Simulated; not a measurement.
# Two runs on GaN

System: GaN (Pm-3m, 2 atoms in the cell).
Method of the first run: DFT, PBE, plane waves, PAW, no spin polarisation.

The structure is a generated one, with these elements put on the sites of a known structure type; it need not be a known phase. Text and figures count atoms from 1; the logs count them from 0 in places.

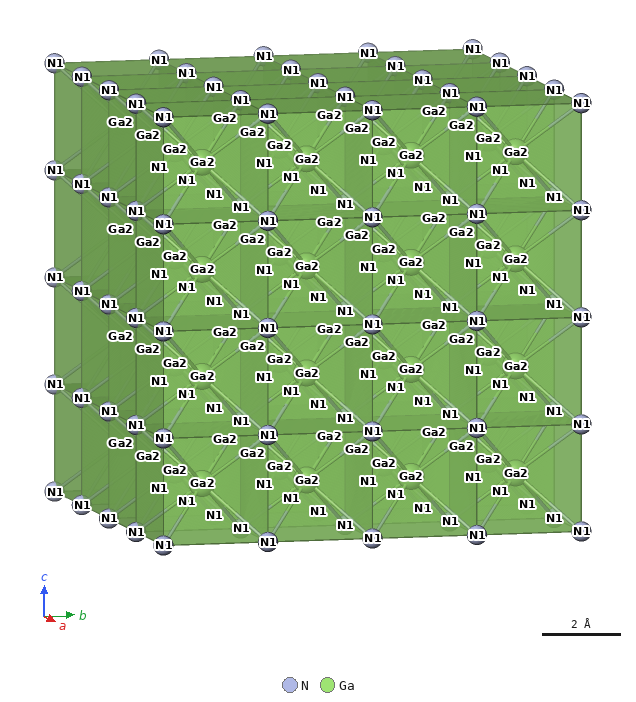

The structure (polyhedral view of the cell of the calculation, repeated 3 × 3 × 3, seen slightly off an axis; polyhedra are completed across the faces of the cell; atoms are numbered from 1 in the order of the input).

**Input, the first run**
```yaml
crystal:
  lattice:
    - [2.778521, 0.0, 0.0]
    - [0.0, 2.778521, 0.0]
    - [0.0, 0.0, 2.778521]
  atoms:
    - { symbol: "N", position: [0.5, 0.5, 0.5] }
    - { symbol: Ga, position: [0.0, 0.0, 0.0] }
  symmetry: { tolerance: 0.0003 }
kpoints:
  mp_grid: { grid: [6, 6, 6], shift: [0, 0, 0] }
magnetization:
  spin_polarized: false
scf:
  occupations: { method: cold, width: 0.1 }
hamiltonian:
  pseudopotentials: { kind: paw }
  xc: pbe
basis:
  ecutwfc: "600 eV"
output:
  forces: true
  stress: true
  eigenvalues: true
```

Command:
```bash
dft run input.yaml --threads 1 --pin off --max-ram 2560MiB --backend cpu --events-out ev --progress --plain --runs-dir out
```

Hardware: 1 thread of Intel Xeon @ 2.50GHz (Skylake/Cascade Lake), 144 GiB of memory available, shared host.

**Output, shortened to warnings, some set-up lines, iterations and results (the first run)**
```
Basis set: ecut = 600 eV, 739 PW (Γ), exchange–correlation on 48×48×48 points (8 copies of the dense FFT grid, shifted against one another)
Symmetry: 48 space group operations
k-points: 20 of 216
Initial density: superposition of atomic densities (neutral atoms: chi_scale 0, normalization atom), corrected by the library's trained network
[...]
SCF iter   1: F=—  HF=-4164.645418 eV  |F-HF|=—  |Δ(HF+E_count)|=         —  Δρ=1.08e-2  dr2=3.02e-2  ethr=1.77e-3  ⟨swp⟩=4.8  Hψ=1348  notcnv=0
SCF iter   2: F=—  HF=-4164.640231 eV  |F-HF|=—  |Δ(HF+E_count)|=   5.19e-3  S|Δr|=    0.00e0  Δρ=6.16e-3  dr2=8.87e-3  ethr=1.68e-4  ⟨swp⟩=1.0  Hψ=420  notcnv=0
SCF iter   3: F=—  HF=-4164.638949 eV  |F-HF|=—  |Δ(HF+E_count)|=   1.28e-3  S|Δr|=    0.00e0  Δρ=2.44e-3  dr2=1.24e-3  ethr=4.93e-5  ⟨swp⟩=2.0  Hψ=328  notcnv=0
SCF iter   4: F=—  HF=-4164.638713 eV  |F-HF|=—  |Δ(HF+E_count)|=   2.36e-4  S|Δr|=    0.00e0  Δρ=8.10e-4  dr2=1.70e-4  ethr=6.89e-6  ⟨swp⟩=2.2  Hψ=376  notcnv=0
SCF iter   5: F=—  HF=-4164.638699 eV  |F-HF|=—  |Δ(HF+E_count)|=   1.45e-5  S|Δr|=    0.00e0  Δρ=4.61e-4  dr2=5.54e-5  ethr=9.42e-7  ⟨swp⟩=1.8  Hψ=286  notcnv=0
SCF iter   6: F=—  HF=-4164.638658 eV  |F-HF|=—  |Δ(HF+E_count)|=   4.09e-5  S|Δr|=    0.00e0  Δρ=2.09e-4  dr2=1.16e-5  ethr=3.08e-7  ⟨swp⟩=1.0  Hψ=260  notcnv=0
SCF iter   7: F=—  HF=-4164.638656 eV  |F-HF|=—  |Δ(HF+E_count)|=   1.69e-6  S|Δr|=    0.00e0  Δρ=4.16e-5  dr2=4.60e-7  ethr=6.43e-8  ⟨swp⟩=1.0  Hψ=260  notcnv=0
SCF iter   8: F=-4164.638656 eV  HF=-4164.638656 eV  |F-HF|=7.27e-10  |Δ(HF+E_count)|=   5.74e-8  S|Δr|=    0.00e0  Δρ=2.48e-6  dr2=1.23e-9  ethr=5.56e-10  ⟨swp⟩=4.3  Hψ=945  …
SCF 1 converged in 8 iterations: F = -4164.638656 eV  dr2 = 1.23e-9
SCF converged after 8 iterations
Stability not checked: this state was not tested for a lower state beside it, because cold or Methfessel-Paxton smearing, or corrected tetrahedra, fill the levels in a way that the test cannot read (fill_not_monotonic; see scf.lower_state_search)
Free energy (F): -4164.638656 eV
Harris-Foulkes:  -4164.638656 eV  (|F-HF|=7.27e-10)
Internal energy: -4164.633387 eV  (E = F + TS)
E sigma→0 (E₀):  -4164.636900 eV
Entropy (-TS):   -0.005269 eV (-2.635 meV/atom)
Fermi energy:    11.829508 eV
--- Per-component energies (eV) ---
  E_band       = 13.307322
  E_kinetic    = 240.327440
  E_local      = -1740.798362  (includes V_loc(G=0)·N_el)
  E_nonlocal   = 475.177568
  E_hartree    = 803.671972
  E_xc         = -127.025109
  E_vxc        = -131.702326  (∫ρ·V_xc dr)
  E_paw        = -2119.532881  (= ΣΔE_a)
  E_vpaw       = -437.041117  (= ΣTr[D̂ρ^β])
  E_aug_tail   = 0.000011  (compensation charges beyond the density's cutoff)
  E_ewald      = -1696.454026
  E_smearing   = -0.005269  (= −TS)
  E_closure    = 0.000000  (closes the sum)
  Σ components = -4164.638656   (vs F -4164.638656, Δ=0.00e0)
--- Forces (eV/Å), atoms counted from 1 ---
  atom   1  N      0.00000000    -0.00000000     0.00000000
  atom   2  Ga    -0.00000000     0.00000000    -0.00000000
  max |Σ_I F_I| component: 9.33e-30 eV/Å
--- Stress (GPa, compression-positive) ---
       -5.101961       0.000000       0.000000
        0.000000      -5.101961       0.000000
        0.000000       0.000000      -5.101961
  P = ⅓ Tr σ = -5.1020 GPa (-51.020 kbar)
```

The input of the second run differs as follows (lines with − go, lines with + come):
```diff
-  occupations: { method: cold, width: 0.1 }
+  occupations: { method: fermi_dirac }
-  ecutwfc: "600 eV"
+  ecutwfc: 420
```

How does the second run compare with the first run?

The energy of the second run (smearing taken to zero) is 1.0 meV per atom higher, the joint effect of these numerical settings. The SCF takes 6 iterations against 8. The plane waves at Γ go from 739 to 437.

**Output, shortened to warnings, some set-up lines, iterations and results (the second run)**
```
Basis set: ecut = 420 eV, 437 PW (Γ), exchange–correlation on 40×40×40 points (8 copies of the dense FFT grid, shifted against one another)
Symmetry: 48 space group operations
k-points: 20 of 216
Initial density: superposition of atomic densities (neutral atoms: chi_scale 0, normalization atom), corrected by the library's trained network
[...]
SCF iter   1: F=—  HF=-4164.663538 eV  |F-HF|=—  |Δ(HF+E_count)|=         —  Δρ=1.10e-2  dr2=3.00e-2  ethr=1.77e-3  ⟨swp⟩=4.8  Hψ=1312  notcnv=0
SCF iter   2: F=—  HF=-4164.661174 eV  |F-HF|=—  |Δ(HF+E_count)|=   2.36e-3  Δρ=8.19e-3  dr2=1.68e-2  ethr=1.66e-4  ⟨swp⟩=1.0  Hψ=420  notcnv=0
SCF iter   3: F=—  HF=-4164.658609 eV  |F-HF|=—  |Δ(HF+E_count)|=   2.56e-3  Δρ=1.88e-3  dr2=1.03e-3  ethr=9.32e-5  ⟨swp⟩=1.1  Hψ=268  notcnv=0
SCF iter   4: F=—  HF=-4164.658170 eV  |F-HF|=—  |Δ(HF+E_count)|=   4.39e-4  Δρ=4.77e-4  dr2=1.14e-5  ethr=5.70e-6  ⟨swp⟩=2.0  Hψ=394  notcnv=0
SCF iter   5: F=—  HF=-4164.658217 eV  |F-HF|=—  |Δ(HF+E_count)|=   4.69e-5  Δρ=8.72e-5  dr2=1.28e-6  ethr=6.36e-8  ⟨swp⟩=2.0  Hψ=429  notcnv=0
SCF iter   6: F=-4164.658218 eV  HF=-4164.658218 eV  |F-HF|=1.61e-8  |Δ(HF+E_count)|=   6.22e-7  Δρ=7.34e-6  dr2=6.99e-9  ethr=5.56e-10  ⟨swp⟩=2.5  Hψ=1029  notcnv=0
SCF 1 converged in 6 iterations: F = -4164.658218 eV  dr2 = 6.99e-9
SCF converged after 6 iterations
Free energy (F): -4164.658218 eV
Harris-Foulkes:  -4164.658218 eV  (|F-HF|=1.61e-8)
Internal energy: -4164.611493 eV  (E = F + TS)
E sigma→0 (E₀):  -4164.634855 eV
Entropy (-TS):   -0.046725 eV (-23.363 meV/atom)
Fermi energy:    11.801350 eV
--- Per-component energies (eV) ---
  E_band       = 13.352151
  E_kinetic    = 240.562903
  E_local      = -1740.505086  (includes V_loc(G=0)·N_el)
  E_nonlocal   = 474.661586
  E_hartree    = 803.370509
  E_xc         = -127.066270
  E_vxc        = -131.759149  (∫ρ·V_xc dr)
  E_paw        = -2119.181107  (= ΣΔE_a)
  E_vpaw       = -436.347592  (= ΣTr[D̂ρ^β])
  E_aug_tail   = -0.000002  (compensation charges beyond the density's cutoff)
  E_ewald      = -1696.454026
  E_smearing   = -0.046725  (= −TS)
  E_closure    = 0.000000  (closes the sum)
  Σ components = -4164.658218   (vs F -4164.658218, Δ=0.00e0)
--- Forces (eV/Å), atoms counted from 1 ---
  atom   1  N      0.00000000     0.00000000     0.00000000
  atom   2  Ga    -0.00000000    -0.00000000    -0.00000000
  max |Σ_I F_I| component: 1.50e-30 eV/Å
--- Stress (GPa, compression-positive) ---
       -5.014069       0.000000       0.000000
        0.000000      -5.014069       0.000000
        0.000000       0.000000      -5.014069
  P = ⅓ Tr σ = -5.0141 GPa (-50.141 kbar)
```

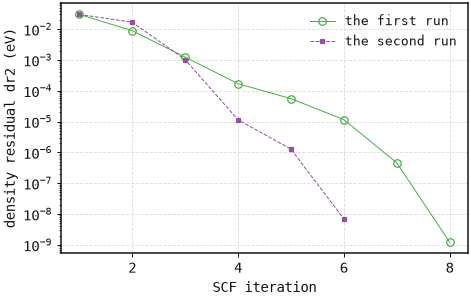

Convergence of the two runs: density residual dr2 against the SCF iteration. The first run takes 8 iterations in all, and the second run takes 6.

**The two runs side by side**

```csv
quantity,the first run,the second run
outcome,converged,converged
free energy per atom (eV),−2082.3193,−2082.3291
"energy per atom, smearing taken to zero (eV)",−2082.3184,−2082.3174
pressure (GPa),−5.10,−5.01
largest force (eV/Å),0.000,0.000
SCF iterations,8,6
irreducible k-points,20,20
plane waves at Γ,739,437
wall time (shared host),1.2 s,0.81 s
```

For the first run: The cell is under a tension of 5.1 GPa at this level, so it is not at its volume of zero pressure. For the second run: The cell is under a tension of 5.0 GPa at this level, so it is not at its volume of zero pressure.
